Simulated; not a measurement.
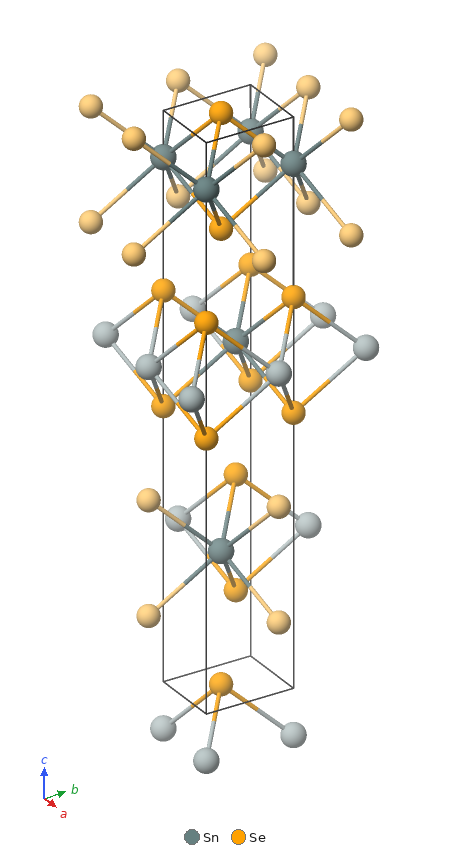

An orthographic ball-and-stick view of the structure, slightly off an axis. One conventional unit cell is framed, with atoms on its boundary repeated. Neighbours across the faces are drawn wherever a bond reaches them, in fainter colours. Cell: a = 3.84 Å, b = 3.84 Å, c = 17.11 Å, α = 90.00°, β = 90.00°, γ = 120.00°.

The model was built from a structure type filled with these elements by a generator (whether the compound takes this form wasn't checked). Earlier steps of the study may have refined or changed the cell and positions. It was run through an electronic-structure code as a DFT input.

Question: Explain the picture.

Answer: The compound is SnSe₂. The symmetry is that of R3m (No. 160), on a rhombohedral (trigonal R) lattice. It has 9 atoms to the cell (3 Sn, 6 Se). Around each Sn lie six Se in a trigonal prismatic arrangement at about 2.8 Å. Each Se has three Sn in a trigonal pyramidal arrangement at about 2.8 Å. The contacts within bonding distance build SnSe2 layers parallel to (001).

Method used: unnamed code, DFT PBE+D3(BJ), scalar-relativistic, plane waves, PAW. It ran with wavefunction cutoff 420 eV, k-points about 0.16 Å⁻¹ apart, Gaussian smearing of 0.1 eV, no spin polarisation.

Question: What does the calculation say: metal or gapped?

Answer: No gap: in this calculation bands cross the Fermi level.

Question: What does a Bader analysis give?

Answer: Sn +1.01 e; Se -0.50 e.

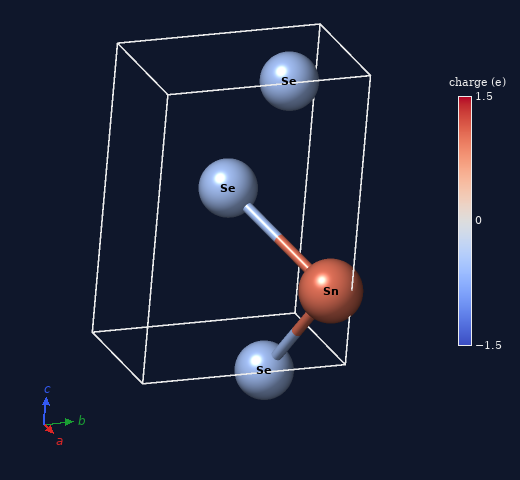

The atoms coloured by those charges. The run's cell of 3 atoms is drawn in a reduced setting, so axes and origin can differ from the first picture.

Question: Does this geometry sit at a stationary point of the energy?

Answer: Yes. The largest force is 0.01 eV/Å. The pressure is 0.0 GPa, close to zero.

Timing: the PBE+D3(BJ) single point behind this (3 atoms in its input) needed 2.8 min of wall time on one thread of Intel Xeon at 2.7 GHz, with a peak memory of 0.75 GiB. The command was `dft run input.yaml --threads 1 --pin off --max-ram 2560MiB --backend cpu --events-out ev --progress --plain --runs-dir out`. The host was shared, and the program was a development build.
